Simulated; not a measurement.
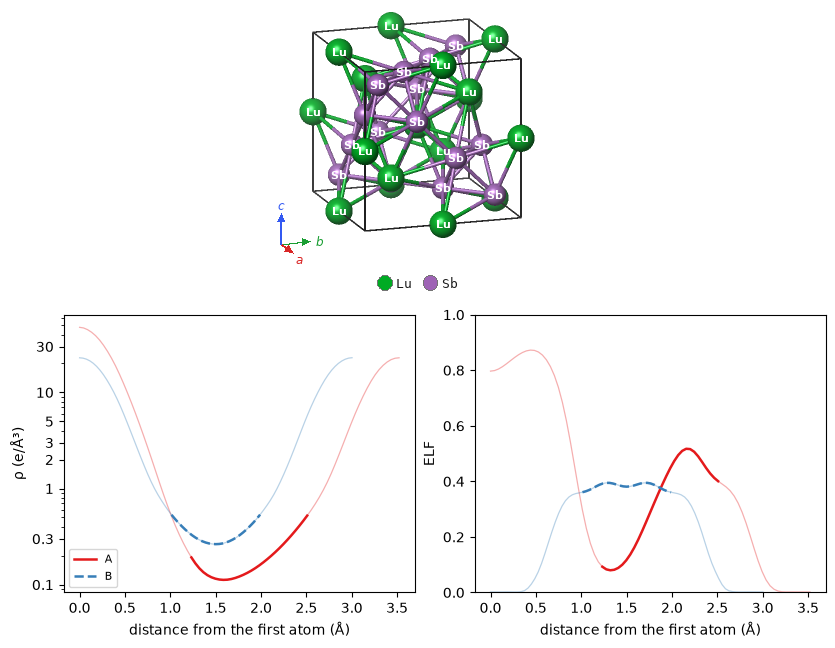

*LuSb2. Valence pseudo-density and electron localisation function along straight lines between neighbouring atoms. Thin, pale parts lie inside the atomic spheres. The structure is drawn too.*

Space group Fd-3m; built by placing these elements on a known structure type; computed pressure about 5 GPa in this cell.

Computed with DFT, PAW plane waves, PBEsol.

Core electrons are frozen (PAW), and the valence fields are smoothed inside the atomic spheres.

```cif
data_structure
_symmetry_space_group_name_H-M 'P 1'
_symmetry_Int_Tables_number 1
_cell_length_a 8.4950
_cell_length_b 8.4950
_cell_length_c 8.4950
_cell_angle_alpha 90.000
_cell_angle_beta 90.000
_cell_angle_gamma 90.000
_cell_volume 613.04
loop_
_atom_site_label
_atom_site_type_symbol
_atom_site_fract_x
_atom_site_fract_y
_atom_site_fract_z
_atom_site_occupancy
Lu1 Lu 0.50000 0.00000 0.00000 1
Lu2 Lu 0.00000 0.50000 0.00000 1
Lu3 Lu 0.00000 0.00000 0.50000 1
Lu4 Lu 0.50000 0.50000 0.50000 1
Lu5 Lu 0.75000 0.25000 0.25000 1
Lu6 Lu 0.25000 0.75000 0.25000 1
Lu7 Lu 0.25000 0.25000 0.75000 1
Lu8 Lu 0.75000 0.75000 0.75000 1
Sb1 Sb 0.12500 0.12500 0.12500 1
Sb2 Sb 0.62500 0.62500 0.12500 1
Sb3 Sb 0.62500 0.12500 0.62500 1
Sb4 Sb 0.12500 0.62500 0.62500 1
Sb5 Sb 0.12500 0.37500 0.37500 1
Sb6 Sb 0.62500 0.87500 0.37500 1
Sb7 Sb 0.62500 0.37500 0.87500 1
Sb8 Sb 0.12500 0.87500 0.87500 1
Sb9 Sb 0.37500 0.37500 0.12500 1
Sb10 Sb 0.87500 0.87500 0.12500 1
Sb11 Sb 0.87500 0.37500 0.62500 1
Sb12 Sb 0.37500 0.87500 0.62500 1
Sb13 Sb 0.37500 0.12500 0.37500 1
Sb14 Sb 0.87500 0.62500 0.37500 1
Sb15 Sb 0.87500 0.12500 0.87500 1
Sb16 Sb 0.37500 0.62500 0.87500 1
```

Which curve belongs to which contact (Lu–Sb and Sb–Sb)? The first atom named is at distance zero.

Answer. Curve A: Lu–Sb (3.52 Å): the density is about 0.12 e/Å³ at the midpoint; the ELF peaks at about 0.50 in the valence shell of Sb, 1.4 Å from its nucleus, and drops to about 0.10 between the two atoms (no shared electron pair shows on this line). Curve B: Sb–Sb (3.00 Å): ρ is about 0.26 e/Å³ halfway; the ELF is about 0.40 at the midpoint.

The run behind this (6 atoms in its input) took 21 s (wall time) on 2 threads of Arm Neoverse V1, with a peak memory of 0.57 GiB. Launch command: `dft run input.yaml --threads 2 --pin off --max-ram 2560MiB --backend cpu --events-out ev --progress --plain --runs-dir out`. The host was shared, and the program was a development build.
